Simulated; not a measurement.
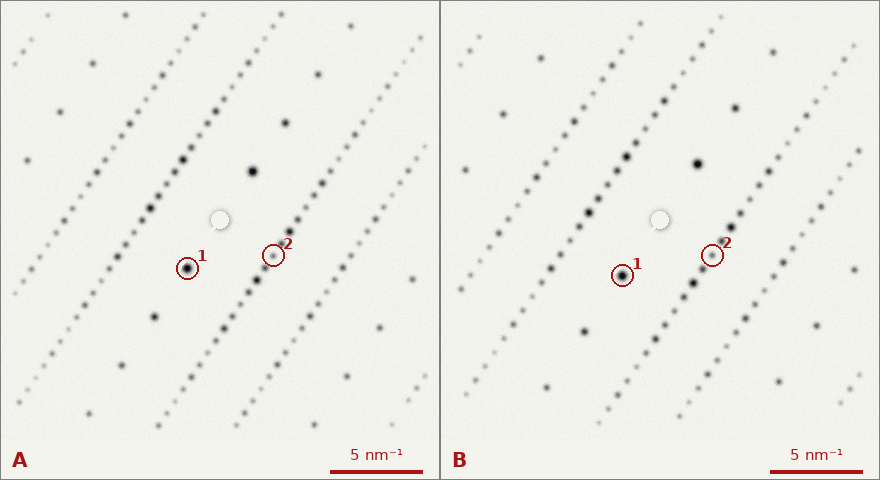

Kinematic electron diffraction patterns (200 kV, B = 0.5 Å², same scale) along [1-10] of the run's own cell, for the start and the end of one relaxation of Pa with DFT, PAW plane waves, r2scan+U, spin-orbit. k mesh 8×8×3. The start is a generated model structure, and the relaxation ends in the nearest stationary point of its symmetry, not necessarily the ground state. Spot 1 is 0 0 -4 and spot 2 is 1 1 0 in both.

Start structure:

```
CELL_PARAMETERS angstrom
1.67532 2.90174 0.00000
-1.67532 2.90174 0.00000
0.00000 0.00000 10.85052
ATOMIC_POSITIONS crystal
Pa 0.00000 0.00000 0.00000
Pa 0.00000 0.00000 0.50000
Pa 0.33333 0.33333 0.75000
Pa 0.66667 0.66667 0.25000
```

Q: Which pattern belongs to the start structure, and which to the relaxed one?

A: B is the start: its cell gives d(1) = 2.713 Å, d(2) = 2.902 Å and an angle of 90.0°. A is the relaxed structure, with d(1) = 3.128 Å (+15.3 %), d(2) = 2.846 Å (-1.9 %) and 90.0°.

Q: Summarise the relaxation behind the change.

A: The volume changed by +10.9 % to 29.24 Å³ an atom; the fractional coordinates hardly changed; the space group stayed P6_3/mmc (No. 194); the free energy fell by 170 meV an atom. Relaxed cell: a = 3.286 Å, b = 3.286 Å, c = 12.510 Å, α = 90.00°, β = 90.00°, γ = 60.00°.

The run behind this (4 atoms in its input) took 13 min (wall time) on 2 threads of Arm Neoverse V2. Command: `dft run input.yaml --threads 2 --pin off --max-ram 3584MiB --backend cpu --events-out ev --progress --plain --runs-dir out`. The host was shared, so the time is rough. The program was a development build.
